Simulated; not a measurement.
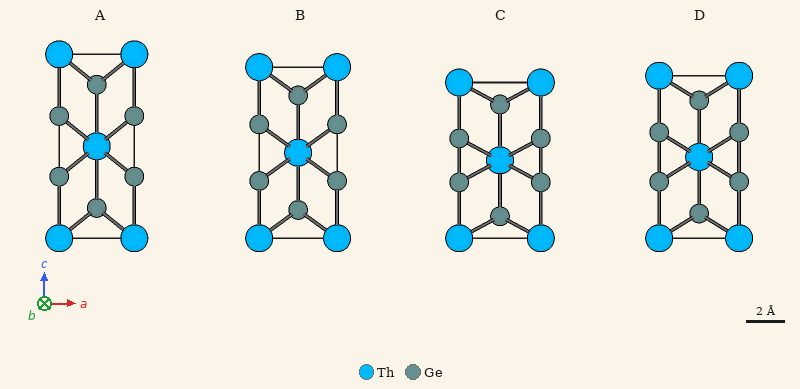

4 geometries from one relaxation of crystalline ThGe2 (built on the MoSi2 type) (coarse preliminary run), in shuffled order. A ball-and-stick model of the conventional cell (2 times the calculation's cell), seen along the b axis. Lengths and directions refer to the drawn axes.

Method: DFT LDA, scalar-relativistic, plane waves, PAW. Set-up: plane-wave cutoff 420 eV; k-point mesh 6 × 6 × 6; occupations gaussian; smearing width 0.05 eV; no spin polarisation; cell relaxed at fixed volume; force threshold 0.04 eV/Å; at most 40 steps.

### Order the frames from highest to lowest energy.

A, B, D, C. They are steps 0, 2, 3, 8, at +255 meV per atom, +210 meV per atom, +83.0 meV per atom relative to the last. The largest moves relative to the cell, 0.20 Å, are those of Ge atoms. Th stays in place. The drawn cell changes at constant volume: a = b 4.054 → 4.405 Å (+8.7 %), c 9.922 → 8.403 Å (−15.3 %). Near-neighbour distances that change, for instance: Ge–Ge 3.268 → 2.367 Å, Ge–Th 3.327 → 3.018 Å, Ge–Th 3.300 → 3.332 Å. New near contacts form: Ge–Ge (3.27 → 2.37 Å). Bond angles that change, for instance: Th–Ge–Th 120.6° → 138.4°, Th–Ge–Th 119.7° → 110.8°, Th–Ge–Th 75.8° → 82.8°. The space group stays I4/mmm (No. 139). Over 7 accepted moves (8 points after the start) the energy falls by 255 meV per atom. Largest force component: 0.11 eV/Å at the start, 0.0052 eV/Å at the end. The pressure goes from −12.62 to −8.92 GPa. At 1 point the geometry stayed and the basis and grid were re-selected for the new cell (energy shift of 1.2 meV per atom at most each time).

Time and hardware: the LDA fixed-volume relaxation behind this (3 atoms in its input) took 11 s of wall time on 4 threads (processor not recorded). Command: `dft run input.yaml --threads 4 --pin off --max-ram 4096MiB --backend cpu --events-out ev --progress --plain --runs-dir out`. The program was a development build.
